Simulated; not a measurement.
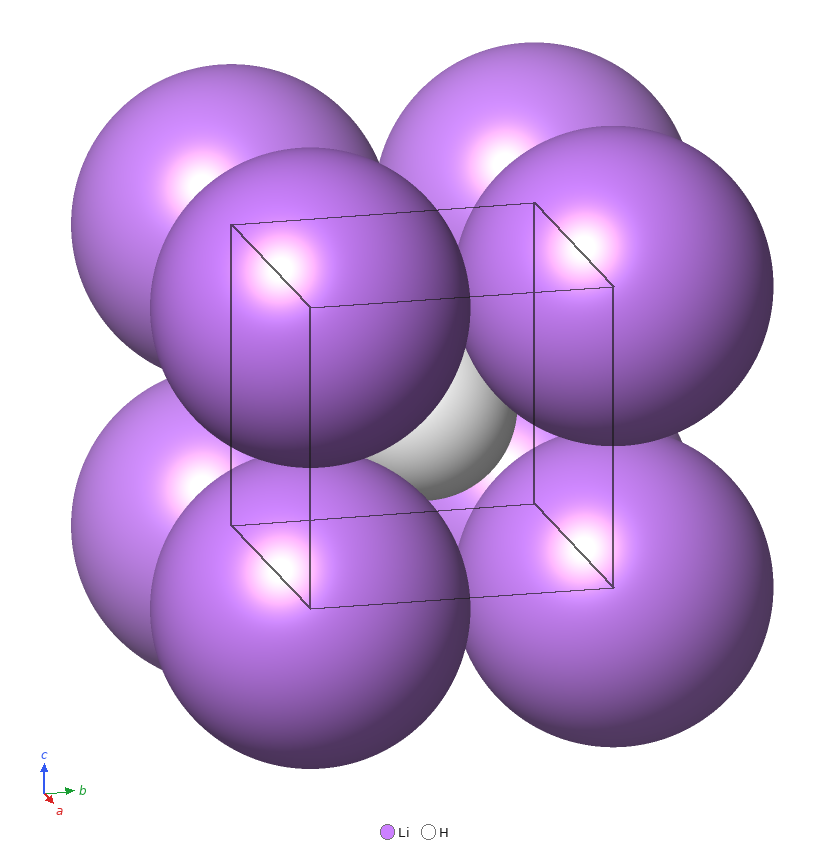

The figure gives a space-filling picture of the atoms, viewed slightly off an axis. Lines trace the edges of the conventional unit cell.

LiH, caesium chloride (CsCl, B2) type, space group Pm-3m (No. 221), a = 2.502 Å, b = 2.502 Å, c = 2.502 Å, α = 90.00°, β = 90.00°, γ = 90.00°. Its origin is a structure type filled with these elements by a generator (whether the compound takes this form wasn't checked). Earlier steps of the study may have refined or changed the cell and positions. A calculation with the program used it as input.

This one geometry was computed with an electronic-structure code (DFT, plane waves, PAW) at six levels of theory: PBE, r2SCANh, r2SCAN, HSE06, PBE0 and dielectric-dependent PBE0 (fraction 1/eps_inf of PBE). It was relaxed beforehand with r2SCAN.

Question: How does the band gap change with the level of theory?

Answer: PBE: a gap of 0.71 eV, indirect; r2SCAN: a gap of 1.12 eV, indirect; HSE06: a gap of 1.41 eV, indirect; r2SCANh: a gap of 1.64 eV, indirect; dielectric-dependent PBE0 (fraction 1/eps_inf of PBE): a gap of 1.95 eV, indirect; PBE0: a gap of 2.13 eV, indirect.

Question: Collect the results in a table.

Answer:
| level | cutoff (eV) | k-mesh of the run's cell | gap (eV) | pressure (GPa) |
| --- | --- | --- | --- | --- |
| PBE | 420 | 10×10×10 | 0.71 | 0.2 |
| r2SCANh | 500 | 8×8×8 | 1.64 | -0.1 |
| r2SCAN | 500 | 10×10×10 | 1.12 | 0.0 |
| HSE06 | 420 | 8×8×8 | 1.41 | -0.3 |
| PBE0 | 420 | 8×8×8 | 2.13 | -0.2 |
| dielectric-dependent PBE0 (fraction 1/eps_inf of PBE) | 420 | 8×8×8 | 1.95 | -0.2 |

Gaps are taken on the k-mesh, the band path or extra points of each run.

Time and hardware: 6 timed runs behind this (inputs of 2 atoms) needed 0.44 to 15 s of wall time each (median 11 s), on 2 threads (processor not recorded). Of these: PBE band structure, 0.44 s; r2SCAN single point, 0.64 s; PBE0 single point, 11 s; HSE06 single point, 11 s; r2SCANh single point, 15 s. This isn't a like-for-like benchmark. The program was a development build.
